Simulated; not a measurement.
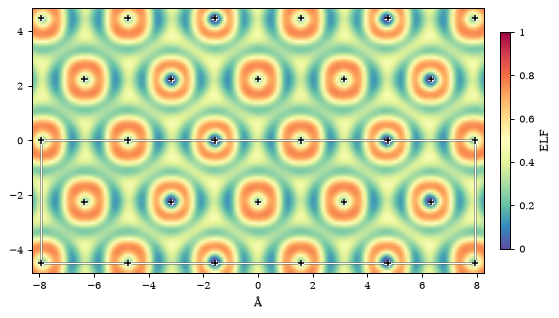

The electron localisation function on a plane through atoms (crosses mark nuclei in the plane).

These are results of an electronic-structure code, DFT PBE, scalar-relativistic, plane waves, PAW, not measurements.

Candidates:
A. Al2In3Sb5, a = 4.57 Å, b = 4.57 Å, c = 56.08 Å, α = 90.00°, β = 90.00°, γ = 120.00°. Space group R3m; a structure generated by program, which may or may not match a known phase.
B. Mo3W2, a = 3.17 Å, b = 3.17 Å, c = 15.85 Å, α = 90.00°, β = 90.00°, γ = 90.00°. Space group I4/mmm; a structure generated by program, which may or may not match a known phase; computed without spin polarisation.
C. Zn3CdTe4, a = 6.29 Å, b = 6.29 Å, c = 6.29 Å, α = 90.00°, β = 90.00°, γ = 90.00°. Space group P-43m; a structure generated by program, which may or may not match a known phase.

> Which system is this?

Candidate B: Mo3W2 on the (110) plane of the conventional cell, which holds Mo and W. Mo–Mo (2.74 Å): the ELF is about 0.30 at the midpoint (no shared electron pair shows on this line). Mo–W (2.75 Å): the ELF is about 0.35 at the midpoint.

Wall time of the runs: PBE cell relaxation (8 atoms), 12 s; PBE single point (2 runs, 5 to 10 atoms), 61 s to 10 min each. They ran on 4 threads of various Arm Neoverse and Intel Xeon processors. The times give a sense of scale, and aren't a controlled comparison. The hosts were shared, and the program was a development build.
